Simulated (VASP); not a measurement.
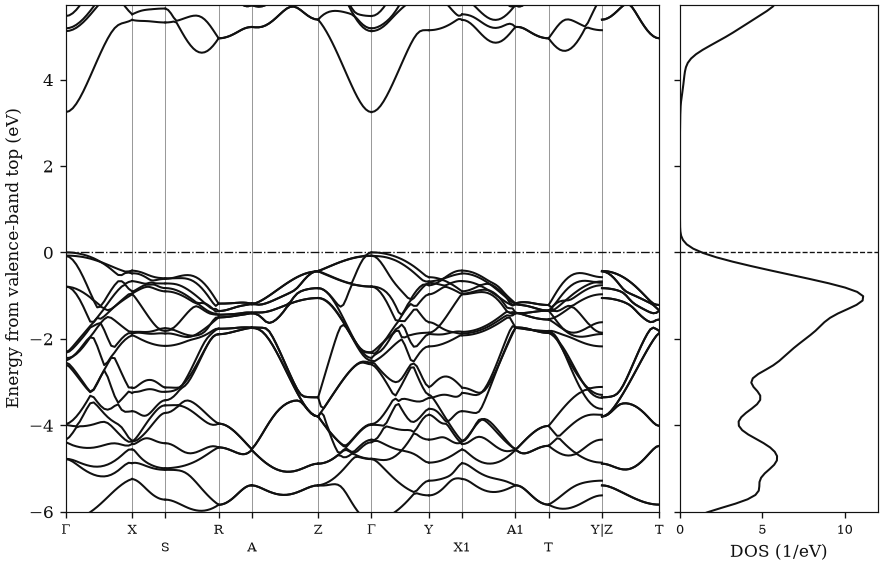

Band structure and density of states. Energies are counted from the top of the valence band. The DOS curve is built from the levels of the k mesh with Gaussians 0.55 eV wide, which also blur the band edges; ripples of that width can come from the mesh.

System: Al2GaN3, space group Cmc2_1, 12 atoms in the primitive cell.

```cif
data_structure
_symmetry_space_group_name_H-M 'Cmc2_1'
_symmetry_Int_Tables_number 36
_cell_length_a 9.4701
_cell_length_b 5.4648
_cell_length_c 5.1019
_cell_angle_alpha 90.000
_cell_angle_beta 90.000
_cell_angle_gamma 90.000
_cell_volume 264.04
loop_
_atom_site_label
_atom_site_type_symbol
_atom_site_symmetry_multiplicity
_atom_site_Wyckoff_symbol
_atom_site_fract_x
_atom_site_fract_y
_atom_site_fract_z
_atom_site_occupancy
Al1 Al 8 b 0.66789 0.83441 0.50036 1
Ga1 Ga 4 a 0.00000 0.83098 0.50072 1
N1 N 8 b 0.82865 0.66196 0.37497 1
N2 N 4 a 0.00000 0.17578 0.38876 1
```

Computed with VASP 6.6.1: PBE, VASP PAW PBE potentials, release 64 (Al, Ga_d, N), no spin polarisation, no spin-orbit coupling, 6×6×6 k mesh, 520 eV cutoff, Gaussian smearing of 0.03 eV.

What does the band structure say about the gap?

The bands leave a gap. The gap along this path is 3.25 eV and direct: both edges lie at Γ.

What are the direct gaps at Y, A and S?

The direct gaps are 5.72 eV at Y, 6.40 eV at A and 5.92 eV at S.

LDA, GGA and most meta-GGA functionals understate gaps. The cell was built by a generator and needn't be a form met in nature. In reduced coordinates of the cell that was run, X is (0.333, −0.333, 0), S is (0, −0.5, 0), R is (0, −0.5, −0.5), A is (0.333, −0.333, −0.5), Z is (0, 0, −0.5), Y is (−0.5, −0.5, 0), X1 is (−0.333, −0.667, 0), A1 is (−0.333, −0.667, −0.5) and T is (−0.5, −0.5, −0.5).

The PBE band structure behind this (12 atoms in its input) took 15 min on 2 MPI ranks of Intel Xeon Platinum 8259CL (Skylake/Cascade Lake). The command was `mpirun -np 2 vasp_std > vasp.out`. The host was shared with other jobs, which can slow a run.
